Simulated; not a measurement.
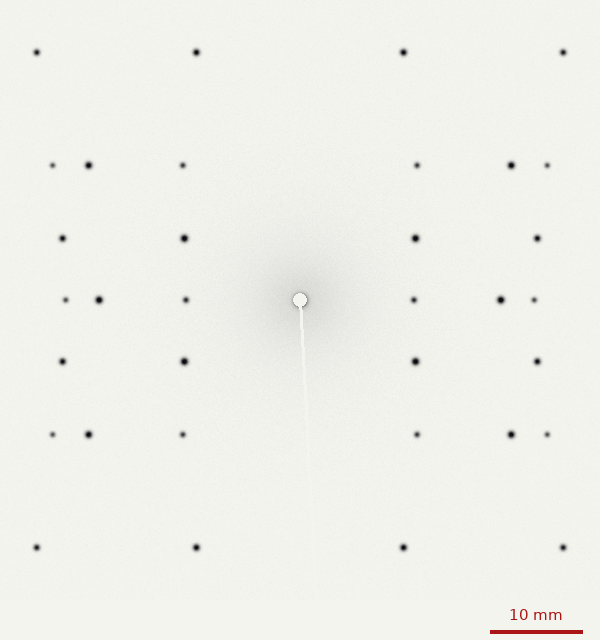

Simulated X-ray rotation photograph: Cu Kα radiation (λ = 1.5418 Å), cylindrical film of radius 28.65 mm unrolled, rotation axis vertical and normal to the beam, kinematic intensities without Lorentz or polarisation factors, the film spanning ±63° about the beam; spots down to d = 1.39 Å.

Question: Measure the layer lines and find the identity period along the axis.

Answer: The first layer line lies 6.8 mm from the equator, so tan ν = 0.236, sin ν = 0.229 and the period is λ/sin ν = 6.72 Å. Further lines follow at 14.8, 27.2 mm.

The crystal is Sr, space group P6_3/mmc (No. 194), a = 4.103 Å, c = 6.721 Å (hexagonal axes). Structure: coordinates from a relaxation with DFT, LDA (PW92), plane waves (420 eV) with PAW, scalar-relativistic; the starting structure was generated, so it need not be a known form of this composition.

Question: About which axis was it rotated?

Answer: About [001], whose length in the conventional cell is 6.721 Å.

Timing: the run behind this (2 atoms in its input) took 8.9 s on 2 threads of Intel Xeon Platinum 8259CL (Skylake/Cascade Lake). The host was shared, so the time is rough. The program was a development build.
